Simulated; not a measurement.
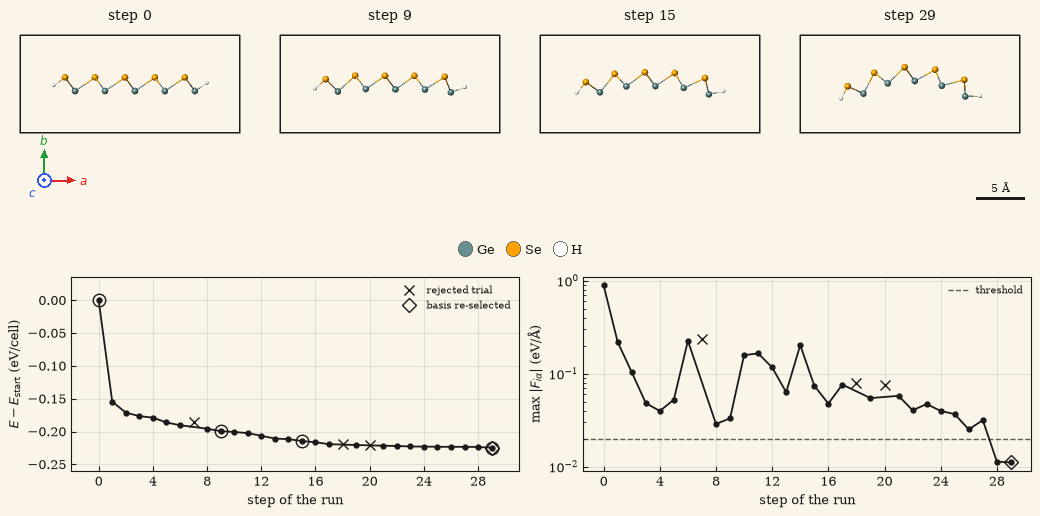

Frames of a relaxation of a wire of composition Ge5H2Se5, marked on the history of the run. The picture is a ball-and-stick view of the 2 repeat of the cell, with the vacuum cut short, seen along the c axis.

Case: zigzag ribbon, 5 formula units a period, edges capped with H.

These are results of DFT PBE, scalar-relativistic, plane waves, PAW, not measurements.

Input
```yaml
crystal:
  lattice:
    - [25.3, 0.0, 0.0]
    - [0.0, 10.7, 0.0]
    - [0.0, 0.0, 3.6694138038]
  atoms:
    - { symbol: Ge, position: [0.2685807808, 0.4325859159, 0.5] }
    - { symbol: Ge, position: [0.3941857441, 0.4325859159, 0.0] }
    - { symbol: Ge, position: [0.5197907074, 0.4325859159, 0.5] }
    - { symbol: Ge, position: [0.6453956707, 0.4325859159, 0.0] }
    - { symbol: Ge, position: [0.7710006339, 0.4325859159, 0.5] }
    - { symbol: Se, position: [0.2267124597, 0.5674140841, 0.0] }
    - { symbol: Se, position: [0.352317423, 0.5674140841, 0.5] }
    - { symbol: Se, position: [0.4779223863, 0.5674140841, 0.0] }
    - { symbol: Se, position: [0.6035273496, 0.5674140841, 0.5] }
    - { symbol: Se, position: [0.7291323129, 0.5674140841, 0.0] }
    - { symbol: H, position: [0.8213125733, 0.513595453, 0.5] }
    - { symbol: H, position: [0.1786874267, 0.4900867987, 0.0] }
basis:
  ecutwfc: 420
kpoints:
  mp_grid: { grid: [1, 1, 15] }
hamiltonian:
  xc: pbe
scf:
  occupations: { method: gaussian, width: 0.05 }
output:
  forces: true
  stress: true
  eigenvalues: true
  populations: true
  write_density: true
  write_potential: true
  elf: true
  volumetric_format: npy
relax:
  adjacent_minimum: "off"
  f_tol: 0.02
  max_steps: 45
  cell: { fix: [a, b, alpha, beta, gamma], stress_tol: 0.03 }
```

Command:
```bash
dft run input.yaml --threads 4 --pin off --max-ram 11264MiB --backend cpu --events-out ev --progress --plain --runs-dir out
```

What happens along the run?

Answer. H12 moves most relative to the centre of the atoms: 1.63 Å. Largest moves by element: H 1.63 Å, Ge 1.18 Å, Se 1.09 Å. Along the periodic axis the drawn cell goes c 7.339 → 7.488 Å (+2.0 %). Near-neighbour distances that change, for instance: Ge2–Se8 2.563 → 2.482 Å, Ge1–Se7 2.563 → 2.492 Å, Ge1–Se6 2.563 → 2.628 Å, Ge5–H11 1.540 → 1.598 Å. Bond angles that change, for instance: Ge4–Se10–Ge5 91.4° → 81.7°, Ge1–Se7–Ge2 91.4° → 82.6°, Ge2–Se8–Ge3 91.4° → 84.6°. After 25 accepted moves (29 points after the start) the energy has fallen by 0.225 eV per cell of the calculation. Largest force component: 0.89 eV/Å at the start, 0.011 eV/Å at the end. The line search rejected the trial steps at points 7, 18, 20 of the run, counted from 0. The SCF was repeated once at an unchanged geometry on a basis and grid sized afresh for the cell, which shifted the energy by 1.1 meV per cell of the calculation at most. The run took 13 min on 4 threads of Intel(R) Xeon(R) Platinum 8375C CPU @ 2.90GHz (Ice Lake), on a shared host, peak memory 2.3 GiB. Energy changes below include the shifts from bases selected anew. From step 0 to 9: H11 moves most (0.49 Å), energy −0.199 eV per cell of the calculation. From step 9 to 15: H12 moves most (0.52 Å), energy −15.0 meV per cell of the calculation. From step 15 to 29: H12 moves most (0.76 Å), energy −10.2 meV per cell of the calculation.
